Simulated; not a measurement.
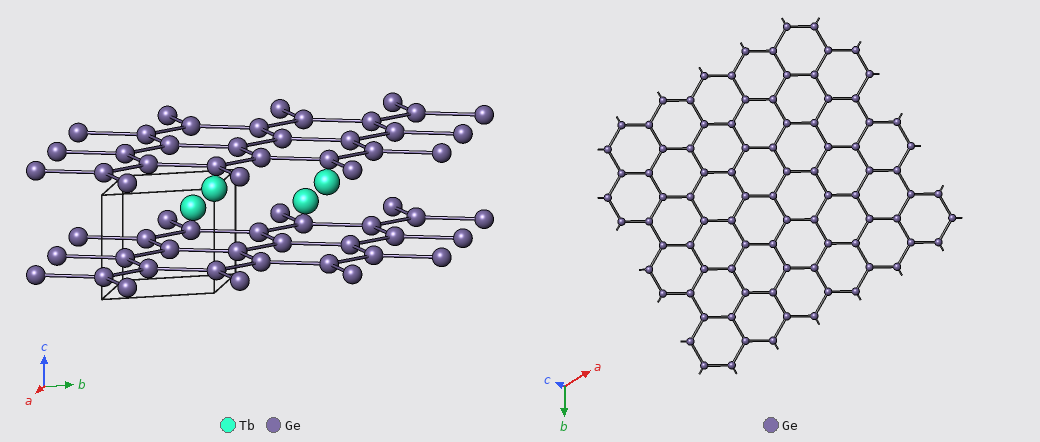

Left: the structure. Right: its underlying net. Nodes are coloured by element. One layer is drawn. Edges to nodes outside the piece are drawn as stubs.

The compound is TbGe2 (space group P6/mmm, No. 191), taken as the end point of a relaxation at fixed volume with DFT PBEsol, scalar-relativistic, plane waves, PAW; the starting structure was generated, so it need not be a known form of this composition.

Bonds are taken as Ge–Ge below 2.8 Å; Tb is left out of the net, as the electropositive filling of the structure. Atoms with one bond or none are removed and atoms with two bonds are replaced by edges, until no such atom is left.

The result is a uninodal 3-connected, two-periodic (layers) net: Ge is a 3-connected node. It is the hcb net, known from graphene. The layers lie parallel to (001).

| node | links | point symbol | coordination sequence |
| --- | --- | --- | --- |
| Ge | 3 | 6³ | 3 6 9 12 15 18 21 24 |

Time and hardware: the PBEsol fixed-volume relaxation behind this (3 atoms in its input) took 44 s (wall time) on 4 threads of Arm Neoverse N1, with a peak memory of 0.55 GiB. The host was shared with other jobs. The program was a development build.
